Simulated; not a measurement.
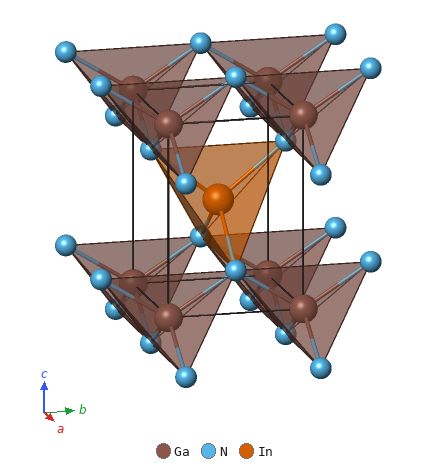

Shown here is a polyhedral view of the crystal, taken slightly off an axis. The conventional unit cell is outlined; an atom on or near a face, edge or corner is repeated at each equivalent position. A few atoms beyond the faces are included.

InGaN$_{2}$, space group P-4m2 (No. 115), a = 3.34 Å, b = 3.34 Å, c = 4.79 Å, α = 90.00°, β = 90.00°, γ = 90.00°.

Results below were computed with DFT, PBE with spin-orbit coupling, plane waves, PAW; the settings were a kinetic-energy cutoff of 420 eV, Brillouin-zone sampling on an 8×8×6 mesh, Fermi-Dirac smearing of 0.02 eV, no moments seeded, so the run stays non-magnetic, spinor wavefunctions.

### Metal or not?

A semiconductor at this level, with a gap of 0.32 eV, direct.

### Under what pressure is the structure?

The computed pressure is 4.8 GPa (compressed: it would expand).

Source of the structure: a structure type filled with these elements by a generator (whether the compound takes this form wasn't checked). Earlier steps of the study may have refined or changed the cell and positions. It was the input of a calculation with the program.

At this level of theory the cell isn't at rest (compressed, at 5 GPa), so its distances can differ from those at equilibrium, the more so the softer the solid.

The run behind this (4 atoms in its input) needed 23 s on 2 threads (processor not recorded). The command was `dft run input.yaml --threads 2 --pin off --max-ram 2211MiB --backend cpu --events-out ev --progress --plain --runs-dir out`. The program was a development build.
